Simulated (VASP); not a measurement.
**A series of single points on AlN**

System: AlN (Fm-3m, 2 atoms in the cell).
Method: DFT, r2SCAN, plane waves, PAW (VASP 6.6.1).

The 6 runs differ only in the geometry, by an even scaling of the cell at fixed fractional positions. The structure was built on a prototype by a generator. The geometry comes from this level: r2SCAN (a point of a series of strains).

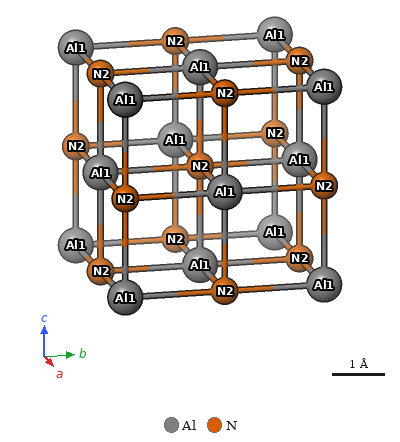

Figure 1. The structure of run 4 (ball-and-stick view of the cell 4 times as large as that of the calculation, set on its symmetry axes, seen slightly off an axis; atoms are numbered from 1 in the order of the input). An atom can appear more than once, as a periodic image.

**INCAR of run 4**
```
ENCUT = 520.000000
SIGMA = 0.010000
EDIFF = 1.00e-07
ALGO = Normal
METAGGA = R2SCAN
PREC = Accurate
IBRION = -1
ISIF = 2
ISMEAR = 0
NBANDS = 11
NELM = 120
NSW = 0
LASPH = .TRUE.
LCHARG = .FALSE.
LWAVE = .FALSE.
LREAL = .FALSE.
```

**KPOINTS of run 4**
```
KPOINTS created by Atomic Simulation Environment
0
Gamma
10 10 10
0 0 0
```

**KPOINTS_OPT of run 4**
```
special points
7
Reciprocal
0.0000000000 0.0000000000 0.0000000000 1
0.5000000000 0.0000000000 0.5000000000 1
0.6250000000 0.2500000000 0.6250000000 1
0.3750000000 0.3750000000 0.7500000000 1
0.5000000000 0.5000000000 0.5000000000 1
0.5000000000 0.2500000000 0.7500000000 1
0.0000000000 0.5000000000 0.5000000000 1
```

**POSCAR of run 4**
```
Al N
 1.0000000000000000
     0.0000000000000000    1.9986797676000001    1.9986797676000001
     1.9986797676000001    0.0000000000000000    1.9986797676000001
     1.9986797676000001    1.9986797676000001    0.0000000000000000
 Al  N
   1   1
Cartesian
  0.0000000000000000  0.0000000000000000  0.0000000000000000
  1.9986797676000001  1.9986797676000001  1.9986797676000001
```

Command:
```bash
mpirun -np 1 vasp_std
```

Lattice vectors (Å) and fractional positions of run 4:
```
   0.000000    1.998680    1.998680
   1.998680    0.000000    1.998680
   1.998680    1.998680    0.000000
Al  0.000000  0.000000  0.000000
N   0.500000  0.500000  0.500000
```

Run 5 differs from it as follows:
```diff
-     0.0000000000000000    1.9986797676000001    1.9986797676000001
-     1.9986797676000001    0.0000000000000000    1.9986797676000001
-     1.9986797676000001    1.9986797676000001    0.0000000000000000
+     0.0000000000000000    2.0592458212000002    2.0592458212000002
+     2.0592458212000002    0.0000000000000000    2.0592458212000002
+     2.0592458212000002    2.0592458212000002    0.0000000000000000
-  1.9986797676000001  1.9986797676000001  1.9986797676000001
+  2.0592458211999998  2.0592458211999998  2.0592458211999998
```

**Results, with one run withheld**

| run | volume per atom (Å³) | free energy per atom, from the lowest run given (meV) | pressure (GPa) |
| --- | --- | --- | --- |
| 1 | 7.280 | 106.00 | 42.04 |
| 2 | 7.510 | 54.51 | 29.27 |
| 3 | 7.745 | 19.61 | 17.98 |
| 4 | 7.984 | 0.00 | 7.99 |
| 5 | 8.732 | ? | ? |
| 6 | 9.256 | 89.21 | −26.45 |

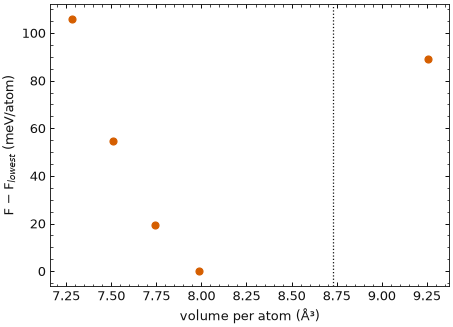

Figure 2. Free energy per atom of the runs given; the dotted line marks run 5.

What should run 5 give?

A cubic polynomial in V^(−2/3) (the Birch–Murnaghan form), fitted to the 5 runs given, misses them by under 0.01 meV per atom. With x = V^(−2/3) − 0.25192 Å⁻², it reads F = 4.5831 + 3309.1 x + 2.6513e+05 x² − 53082 x³ (meV per atom). At run 5 it gives 20.22 meV per atom, and the run itself gives 20.42. The slope of the fit gives a pressure −dF/dV of −15.19 GPa there, and the run prints −15.35 GPa. The two needn't agree exactly: the fit is approximate, and the printed stress carries an error of its own. The fit has its minimum at 8.211 Å³ per atom, where V d²F/dV² gives 279 GPa: the bulk modulus at this level, since symmetry fixes the shape and the positions.

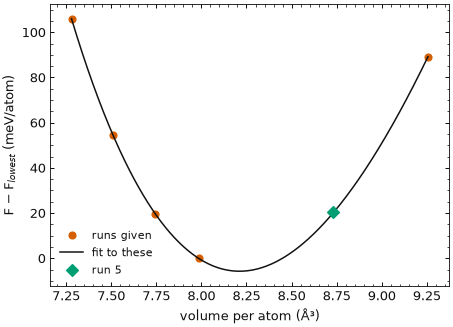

Figure 3. The fit and the withheld run.

**OSZICAR and lines of OUTCAR (run 5)**
```
N       E                     dE             d eps       ncg     rms          rms(c)
DAV:   1     0.571593172404E+01    0.57159E+01   -0.40275E+03  1074   0.632E+02
DAV:   2    -0.216708073438E+02   -0.27387E+02   -0.26129E+02  1264   0.147E+02
DAV:   3    -0.225019445711E+02   -0.83114E+00   -0.83004E+00  1251   0.232E+01
DAV:   4    -0.225058020525E+02   -0.38575E-02   -0.38574E-02  1157   0.169E+00
DAV:   5    -0.225058412518E+02   -0.39199E-04   -0.39199E-04  1228   0.166E-01    0.763E+00
DAV:   6    -0.187590649393E+02    0.37468E+01   -0.57093E+00  1109   0.124E+01    0.330E+00
DAV:   7    -0.188265151992E+02   -0.67450E-01   -0.34117E-01  1184   0.417E+00    0.197E+00
DAV:   8    -0.188450295478E+02   -0.18514E-01   -0.39705E-02  1103   0.151E+00    0.326E-01
DAV:   9    -0.188446398381E+02    0.38971E-03   -0.19585E-03  1175   0.282E-01    0.995E-02
DAV:  10    -0.188448288006E+02   -0.18896E-03   -0.25655E-04  1142   0.129E-01    0.406E-02
DAV:  11    -0.188448342268E+02   -0.54262E-05   -0.82320E-05  1202   0.506E-02    0.102E-02
DAV:  12    -0.188448302640E+02    0.39629E-05   -0.88123E-06  1163   0.208E-02    0.337E-03
DAV:  13    -0.188448301404E+02    0.12358E-06   -0.42654E-07   971   0.423E-03    0.524E-04
DAV:  14    -0.188448301201E+02    0.20256E-07   -0.18891E-08   574   0.115E-03
   1 F= -.18844830E+02 E0= -.18844830E+02  d E =-.588416E-27
       N       E                     dE             ncg
DAV:   1     0.757707840496E+03   -0.21825E+04      162
DAV:   2     0.586848137256E+03   -0.17086E+03      197
DAV:   3     0.582423141540E+03   -0.44250E+01      190
DAV:   4     0.582396908557E+03   -0.26233E-01      186
DAV:   5     0.582396693040E+03   -0.21552E-03      187
DAV:   6     0.582396689674E+03   -0.33660E-05      183
DAV:   7     0.582396689615E+03   -0.59451E-07      187
[... from OUTCAR:]
   NELECT =       8.0000    total number of electrons
 E-fermi :   9.1516
  free  energy   TOTEN  =       -18.8448301201 eV
  energy  without entropy=      -18.8448301201  energy(sigma->0) =      -18.84483012
```

Cost: 6 timed runs behind this (r2SCAN single point; inputs of 2 atoms) needed 20 to 22 s of wall time each (median 20 s), on one MPI rank of Intel Xeon Platinum 8488C. The hosts were shared, so the times are rough.
